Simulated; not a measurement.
## BN: a changed input and its effect

System: BN (F-43m, 2 atoms in the cell).
Method of the first run: DFT HSE06, scalar-relativistic, plane waves, PAW, no spin polarisation.

Text and figures count atoms from 1; the logs count them from 0 in places.

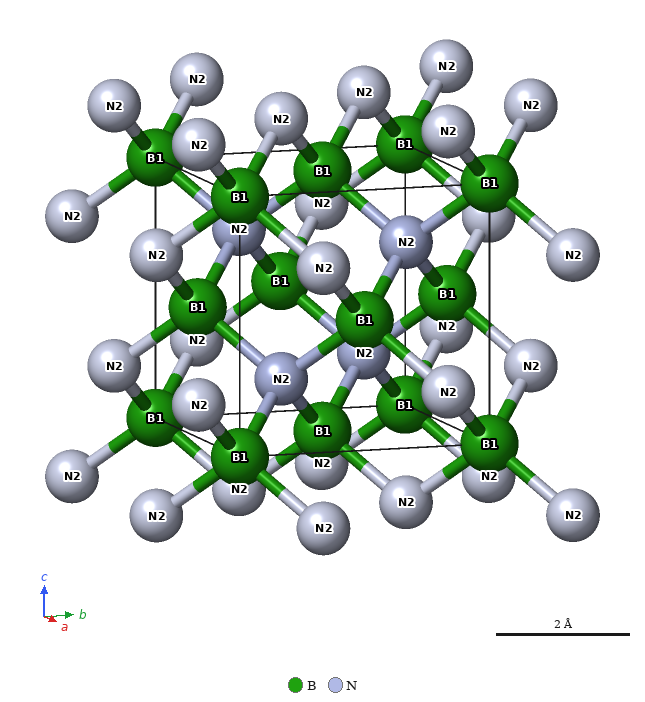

Figure 1. The structure as given in the input (ball-and-stick view of the cell 4 times as large as that of the calculation, set on its symmetry axes, seen slightly off an axis; neighbours outside the cell are drawn fainter; atoms are numbered from 1 in the order of the input). An atom can appear more than once, as a periodic image. Near neighbours in the periodic cell (some may lie outside the picture): B has 4 N at 1.72 Å; N has 4 B at 1.72 Å.

**Input, the first run**
```yaml
crystal:
  lattice:
    - [0.0, 1.9866622763, 1.9866622763]
    - [1.9866622763, 0.0, 1.9866622763]
    - [1.9866622763, 1.9866622763, 0.0]
  atoms:
    - { symbol: B, position: [0.0, 0.0, 0.0] }
    - { symbol: "N", position: [0.25, 0.25, 0.25] }
basis:
  ecutwfc: 420
kpoints:
  mp_grid: { grid: [8, 8, 8] }
hamiltonian:
  xc: hse06
scf:
  occupations: { method: gaussian, width: 0.05 }
output:
  forces: true
  stress: true
  eigenvalues: true
```

Launched with:
```bash
dft run input.yaml --threads 4 --pin off --max-ram 12288MiB --backend cpu --events-out ev --progress --plain --runs-dir out
```

Hardware: 4 threads of AMD EPYC (Zen 5), 32 GiB of memory available, shared host.

**Output, shortened to warnings, some set-up lines, iterations and results (the first run)**
```
Warning: output.stress: scf.convergence.dr2_threshold = 1e-7 eV (the SCF's general default) is looser than the 2e-10 eV advised for a printed stress (1e-10 eV for each atom of the cell: 2). What an SCF threshold leaves in a stress goes as its square root, and in the free energy as the threshold itself, and one threshold admits the most on a small cell: of the crystals measured, under no hybrid …
Warning: output.stress: scf.exx.energy_threshold = 1e-6 eV is looser than the 2e-8 eV advised for a stress under a hybrid functional (1e-8 eV for each atom of the cell: 2). Every SCF of the exchange loop can meet its threshold on dr2 while the loop round them stops early: no threshold on dr2 bounds what that leaves in the stress. Set scf.exx.energy_threshold to 2e-8 eV or tighter. The threshold …
Basis set: ecut = 420 eV, 331 PW (Γ), exchange–correlation on 40×40×40 points (8 copies of the dense FFT grid, shifted against one another)
Symmetry: 24 space group operations
k-points: 29 of 512 (time reversal used)
Initial density: superposition of atomic densities (neutral atoms: chi_scale 0, normalization atom), corrected by the library's trained network
[...]
SCF iter   1: F=—  HF=-541.384451 eV  |F-HF|=—  |Δ(HF+E_count)|=         —  Δρ=2.13e-3  dr2=2.07e-4  ethr=1.77e-3  ⟨swp⟩=2.0  Hψ=1461  notcnv=0
SCF iter   2: F=-541.384748 eV  HF=-541.384668 eV  |F-HF|=7.96e-5  |Δ(HF+E_count)|=   2.17e-4  Δρ=1.07e-3  dr2=5.05e-5  ethr=2.59e-6  ⟨swp⟩=2.0  Hψ=350  notcnv=0
SCF 1 stopped early in 2 iterations: F = -541.384748 eV  dr2 = 5.05e-5
SCF iter   1: F=—  HF=-541.343895 eV  |F-HF|=—  |Δ(HF+E_count)|=         —  Δρ=9.58e-3  dr2=8.73e-3  ethr=6.31e-6  ⟨swp⟩=5.1  Hψ=1049  notcnv=0
SCF iter   2: F=—  HF=-541.340578 eV  |F-HF|=—  |Δ(HF+E_count)|=   3.32e-3  Δρ=4.52e-3  dr2=1.45e-3  ethr=6.31e-6  ⟨swp⟩=3.0  Hψ=571  notcnv=0
[... 5 lines ...]
SCF 2 stopped early in 7 iterations: F = -541.342710 eV  dr2 = 3.00e-7
SCF iter   1: F=—  HF=-541.342699 eV  |F-HF|=—  |Δ(HF+E_count)|=         —  Δρ=2.70e-5  dr2=6.53e-8  ethr=3.10e-7  ⟨swp⟩=3.3  Hψ=631  notcnv=0
SCF iter   2: F=—  HF=-541.342699 eV  |F-HF|=—  |Δ(HF+E_count)|=   6.30e-8  Δρ=1.24e-5  dr2=1.39e-8  ethr=6.72e-10  ⟨swp⟩=3.1  Hψ=461  notcnv=0
SCF iter   3: F=-541.342699 eV  HF=-541.342699 eV  |F-HF|=8.05e-10  |Δ(HF+E_count)|=   2.44e-9  Δρ=5.15e-6  dr2=1.29e-9  ethr=1.11e-10  ⟨swp⟩=2.2  Hψ=369  notcnv=0  defer=2
SCF 3 converged in 3 iterations: F = -541.342699 eV  dr2 = 1.29e-9
  Residual-converged pass: ⟨swp⟩=2.1  Hψ=350  notcnv=0  max |occ|·‖R‖ = 2.4e-6 eV (tolerance 2.4e-6 eV)  dr2=1.27e-9  dr2_onsite=7.04e-10  max |Δocc| = 0.0e0
hybrid outer 2: dexx = +6.516e-8 eV, tail = 5.23e-9 eV, Δε = 2.69e-3 eV (about 9.11e-5 eV left of the loop's levels)
hybrid SCF converged: 2 outer / 10 inner (+2 warm-up), last move |dexx| = 6.52e-8 eV, tail = 5.23e-9 eV
Stability not checked: this state was not tested for a lower state beside it, because the functional holds exact exchange (a hybrid, or Hartree-Fock), whose exchange loop this test does not read (fock_operator; see scf.lower_state_search)
Free energy (F): -541.342699 eV
Frozen-core exchange: fock
Harris-Foulkes:  -541.342699 eV  (|F-HF|=8.05e-10)
Internal energy: -541.342699 eV  (E = F + TS)
E sigma→0 (E₀):  -541.342699 eV
Fermi energy:    9.020295 eV
--- Per-component energies (eV) ---
  E_band       = -7.466666
  E_kinetic    = 170.442238
  E_local      = -201.752261  (includes V_loc(G=0)·N_el)
  E_nonlocal   = 53.777400
  E_hartree    = 56.693721
  E_xc         = -72.628359
  E_vxc        = -89.224691  (∫ρ·V_xc dr)
  E_exx        = -18.212387  (= α·E_x^exact, valence–valence)
  E_paw        = -203.563829  (= ΣΔE_a)
  E_vpaw       = -17.671840  (= ΣTr[D̂ρ^β])
  E_aug_tail   = 0.000089  (compensation charges beyond the density's cutoff)
  E_ewald      = -326.064607
  E_core_change = -0.034703  (= ΣΔE_core)
  E_smearing   = -0.000000  (= −TS)
  E_closure    = -0.000000  (closes the sum)
  Σ components = -541.342699   (vs F -541.342699, Δ=-1.14e-13)
--- Forces (eV/Å), atoms counted from 1 ---
  atom   1  B      0.00000000    -0.00000000    -0.00000000
  atom   2  N     -0.00000000    -0.00000000     0.00000000
  max |Σ_I F_I| component: 4.44e-16 eV/Å
--- Stress (GPa, compression-positive) ---
      -69.562856       0.000000      -0.000000
        0.000000     -69.562856       0.000000
       -0.000000       0.000000     -69.562856
  P = ⅓ Tr σ = -69.5629 GPa (-695.629 kbar)
```

For the second run the input was changed thus:
```diff
-    - [0.0, 1.9866622763, 1.9866622763]
-    - [1.9866622763, 0.0, 1.9866622763]
-    - [1.9866622763, 1.9866622763, 0.0]
+    - [0.0, 1.7992816384, 1.7992816384]
+    - [1.7992816384, 0.0, 1.7992816384]
+    - [1.7992816384, 1.7992816384, 0.0]
```

How does the second run compare with the first run?

With the same functional and potentials, the second run lies 556.0 meV per atom lower. The gap on the mesh goes from 5.34 to 5.81 eV. The pressure goes from −69.56 to −0.78 GPa. The volume per atom goes from 7.84 to 5.83 Å³. The SCF takes 11 iterations against 12. The plane waves at Γ go from 331 to 259.

**Output, shortened to warnings, some set-up lines, iterations and results (the second run)**
```
Warning: output.stress: scf.convergence.dr2_threshold = 1e-7 eV (the SCF's general default) is looser than the 2e-10 eV advised for a printed stress (1e-10 eV for each atom of the cell: 2). What an SCF threshold leaves in a stress goes as its square root, and in the free energy as the threshold itself, and one threshold admits the most on a small cell: of the crystals measured, under no hybrid …
Warning: output.stress: scf.exx.energy_threshold = 1e-6 eV is looser than the 2e-8 eV advised for a stress under a hybrid functional (1e-8 eV for each atom of the cell: 2). Every SCF of the exchange loop can meet its threshold on dr2 while the loop round them stops early: no threshold on dr2 bounds what that leaves in the stress. Set scf.exx.energy_threshold to 2e-8 eV or tighter. The threshold …
Basis set: ecut = 420 eV, 259 PW (Γ), exchange–correlation on 36×36×36 points (8 copies of the dense FFT grid, shifted against one another)
Symmetry: 24 space group operations
k-points: 29 of 512 (time reversal used)
Initial density: superposition of atomic densities (neutral atoms: chi_scale 0, normalization atom), corrected by the library's trained network
[...]
SCF iter   1: F=—  HF=-542.268685 eV  |F-HF|=—  |Δ(HF+E_count)|=         —  Δρ=1.53e-3  dr2=1.02e-4  ethr=1.77e-3  ⟨swp⟩=2.0  Hψ=1481  notcnv=0
SCF iter   2: F=-542.268939 eV  HF=-542.268871 eV  |F-HF|=6.82e-5  |Δ(HF+E_count)|=   1.86e-4  Δρ=8.16e-4  dr2=2.03e-5  ethr=1.28e-6  ⟨swp⟩=2.0  Hψ=352  notcnv=0  defer=1
SCF 1 stopped early in 2 iterations: F = -542.268939 eV  dr2 = 2.03e-5
SCF iter   1: F=—  HF=-542.455052 eV  |F-HF|=—  |Δ(HF+E_count)|=         —  Δρ=9.36e-3  dr2=4.93e-3  ethr=2.53e-6  ⟨swp⟩=5.3  Hψ=1086  notcnv=0
SCF iter   2: F=—  HF=-542.453149 eV  |F-HF|=—  |Δ(HF+E_count)|=   1.90e-3  Δρ=4.30e-3  dr2=8.51e-4  ethr=2.53e-6  ⟨swp⟩=3.0  Hψ=536  notcnv=0
SCF iter   3: F=—  HF=-542.454766 eV  |F-HF|=—  |Δ(HF+E_count)|=   1.62e-3  Δρ=1.36e-3  dr2=1.78e-4  ethr=2.53e-6  ⟨swp⟩=3.0  Hψ=469  notcnv=0
SCF iter   4: F=—  HF=-542.454711 eV  |F-HF|=—  |Δ(HF+E_count)|=   5.51e-5  Δρ=4.10e-4  dr2=1.97e-5  ethr=1.87e-7  ⟨swp⟩=2.0  Hψ=742  notcnv=0
SCF iter   5: F=-542.454705 eV  HF=-542.454705 eV  |F-HF|=1.12e-7  |Δ(HF+E_count)|=   5.60e-6  Δρ=7.50e-5  dr2=1.66e-6  ethr=1.87e-7  ⟨swp⟩=2.1  Hψ=351  notcnv=0
SCF 2 stopped early in 5 iterations: F = -542.454705 eV  dr2 = 1.66e-6
SCF iter   1: F=—  HF=-542.454743 eV  |F-HF|=—  |Δ(HF+E_count)|=         —  Δρ=8.66e-5  dr2=6.86e-7  ethr=5.21e-7  ⟨swp⟩=3.9  Hψ=624  notcnv=0
SCF iter   2: F=—  HF=-542.454743 eV  |F-HF|=—  |Δ(HF+E_count)|=   1.62e-7  Δρ=1.59e-5  dr2=3.36e-8  ethr=7.58e-9  ⟨swp⟩=3.0  Hψ=418  notcnv=0
SCF iter   3: F=—  HF=-542.454743 eV  |F-HF|=—  |Δ(HF+E_count)|=   1.21e-7  Δρ=1.11e-5  dr2=1.35e-8  ethr=1.40e-10  ⟨swp⟩=3.2  Hψ=551  notcnv=0
SCF iter   4: F=-542.454743 eV  HF=-542.454743 eV  |F-HF|=1.40e-10  |Δ(HF+E_count)|=   4.11e-9  Δρ=1.99e-6  dr2=2.14e-10  ethr=1.40e-10  ⟨swp⟩=2.6  Hψ=370  notcnv=0
SCF 3 converged in 4 iterations: F = -542.454743 eV  dr2 = 2.14e-10
  Residual-converged pass: ⟨swp⟩=3.0  Hψ=412  notcnv=0  max |occ|·‖R‖ = 2.3e-6 eV (tolerance 2.4e-6 eV)  dr2=2.26e-10  dr2_onsite=2.66e-11  max |Δocc| = 0.0e0
hybrid outer 2: dexx = +1.470e-7 eV, tail = 2.16e-9 eV, Δε = 1.75e-3 eV (about 3.34e-5 eV left of the loop's levels)
hybrid SCF converged: 2 outer / 9 inner (+2 warm-up), last move |dexx| = 1.47e-7 eV, tail = 2.16e-9 eV
Stability not checked: this state was not tested for a lower state beside it, because the functional holds exact exchange (a hybrid, or Hartree-Fock), whose exchange loop this test does not read (fock_operator; see scf.lower_state_search)
Free energy (F): -542.454743 eV
Frozen-core exchange: fock
Harris-Foulkes:  -542.454743 eV  (|F-HF|=1.40e-10)
Internal energy: -542.454743 eV  (E = F + TS)
E sigma→0 (E₀):  -542.454743 eV
Fermi energy:    13.437358 eV
--- Per-component energies (eV) ---
  E_band       = 14.946745
  E_kinetic    = 186.423794
  E_local      = -172.887044  (includes V_loc(G=0)·N_el)
  E_nonlocal   = 55.621849
  E_hartree    = 48.731416
  E_xc         = -75.830734
  E_vxc        = -93.389741  (∫ρ·V_xc dr)
  E_exx        = -19.622972  (= α·E_x^exact, valence–valence)
  E_paw        = -204.834852  (= ΣΔE_a)
  E_vpaw       = -19.039134  (= ΣTr[D̂ρ^β])
  E_aug_tail   = 0.000103  (compensation charges beyond the density's cutoff)
  E_ewald      = -360.021600
  E_core_change = -0.034703  (= ΣΔE_core)
  E_smearing   = -0.000000  (= −TS)
  E_closure    = -0.000001  (closes the sum)
  Σ components = -542.454743   (vs F -542.454743, Δ=0.00e0)
--- Forces (eV/Å), atoms counted from 1 ---
  atom   1  B      0.00000000    -0.00000000     0.00000000
  atom   2  N     -0.00000000    -0.00000000     0.00000000
  max |Σ_I F_I| component: 7.03e-16 eV/Å
--- Stress (GPa, compression-positive) ---
       -0.783981      -0.000000      -0.000000
       -0.000000      -0.783981       0.000000
       -0.000000       0.000000      -0.783981
  P = ⅓ Tr σ = -0.7840 GPa (-7.840 kbar)
```

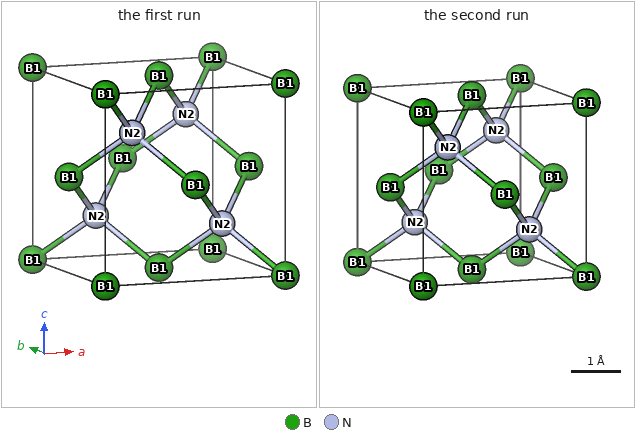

Figure 2. The two input geometries at one scale (ball-and-stick view of the cell 4 times as large as that of the calculation, set on its symmetry axes, seen slightly off an axis). The atoms keep their places relative to the cell (all moves are under 0.005 Å). The drawn cell changes as follows: a = b = c 3.973 → 3.599 Å (−9.4 %); the volume changes by −25.7 %. Among the contacts that change: B1–N2 1.721 → 1.558 Å.

**The two runs side by side**

| quantity | the first run | the second run |
| --- | --- | --- |
| outcome | converged | converged |
| free energy per atom (eV) | −270.6713 | −271.2274 |
| gap on the mesh (eV) | 5.34 | 5.81 |
| pressure (GPa) | −69.56 | −0.78 |
| volume per atom (Å³) | 7.84 | 5.83 |
| largest force (eV/Å) | 0.000 | 0.000 |
| SCF iterations | 12 | 11 |
| irreducible k-points | 29 | 29 |
| plane waves at Γ | 331 | 259 |
| wall time (shared host) | 2.9 s | 2.5 s |

For both runs: Warnings: the exchange loop's threshold is looser than advised for the stress; the SCF threshold is looser than advised for the printed stress. For the first run: The cell is under a tension of 70 GPa at this level, so it is not at its volume of zero pressure.
